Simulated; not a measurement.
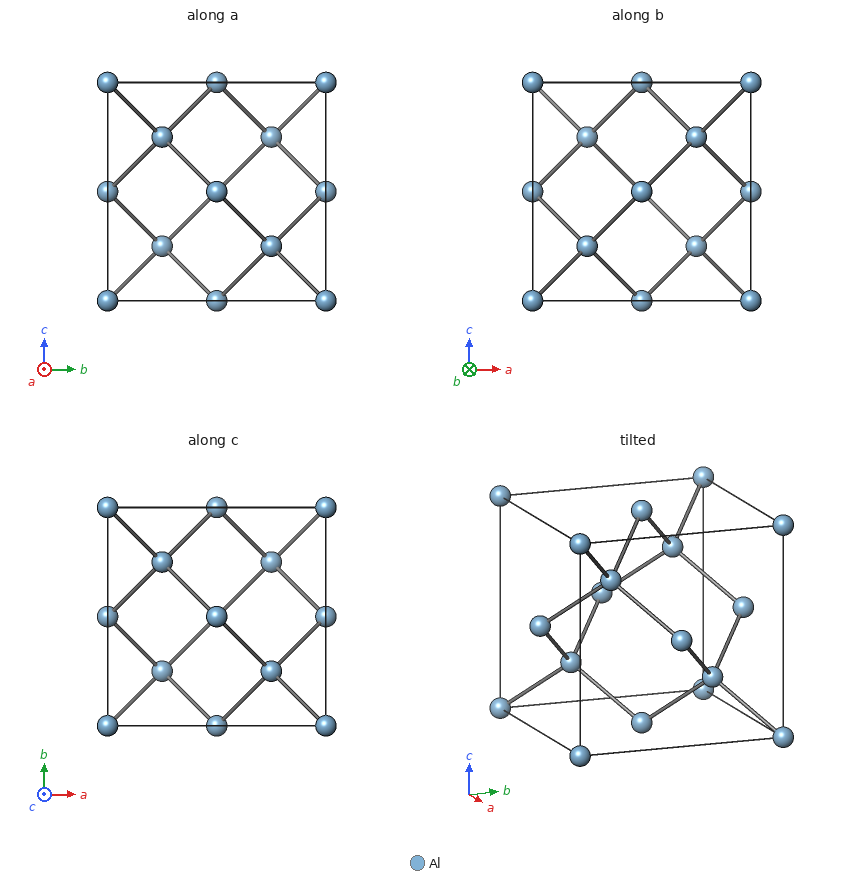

The image is a ball-and-stick drawing of a crystal, viewed along the a axis, along the b axis, along the c axis and slightly off an axis. The parallelepiped is the conventional unit cell.

Lattice parameters: a = 6.097 Å, b = 6.097 Å, c = 6.097 Å, α = 90.00°, β = 90.00°, γ = 90.00°. Put a along x and b in the xy plane.

Q: Record the structure as a POSCAR file.

A:
```
Al
1.0
     6.097    0.000    0.000
     0.000    6.097    0.000
     0.000    0.000    6.097
Al
8
Direct
  0.7500 0.7500 0.2500
  0.0000 0.5000 0.5000
  0.7500 0.2500 0.7500
  0.0000 0.0000 0.0000
  0.2500 0.7500 0.7500
  0.5000 0.5000 0.0000
  0.2500 0.2500 0.2500
  0.5000 0.0000 0.5000
```

Its origin is a structure type filled with this element by a generator (whether the element takes this form wasn't checked). Earlier steps of the study may have refined or changed the cell and positions. A calculation with the program used it as input.
